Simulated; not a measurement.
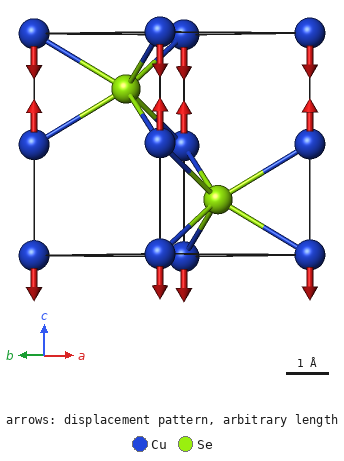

One vibrational mode of solid CuSe (a generated structure) at the zone centre. The red arrows are the displacements of the atoms (eigenvector over the root of the mass), of arbitrary overall length and sign. Style: ball-and-stick. Shown: the cell of the calculation, from a free direction.

All numbers below come from DFT PBE, scalar-relativistic, plane waves, PAW. (plane-wave cutoff 420 eV; k-point mesh 12 × 12 × 10; occupations fermi dirac; smearing width 0.15 eV; no spin polarisation)

The frequencies depend somewhat on the k-mesh and the smearing.

Question: Describe the mode and give its frequency.

Answer: This is the B₂u mode at 179 cm⁻¹, the highest optical level, silent by symmetry (neither infrared- nor Raman-active). The Se atoms stay at rest; all motion is along c; atoms of one kind move against one another, with no net shift of their sublattice.

The PBE phonon run behind this needed 40 min of wall time on one thread of Arm Neoverse V1, with a peak memory of 2.1 GiB. The host was shared, so the time is rough. The program was a development build.
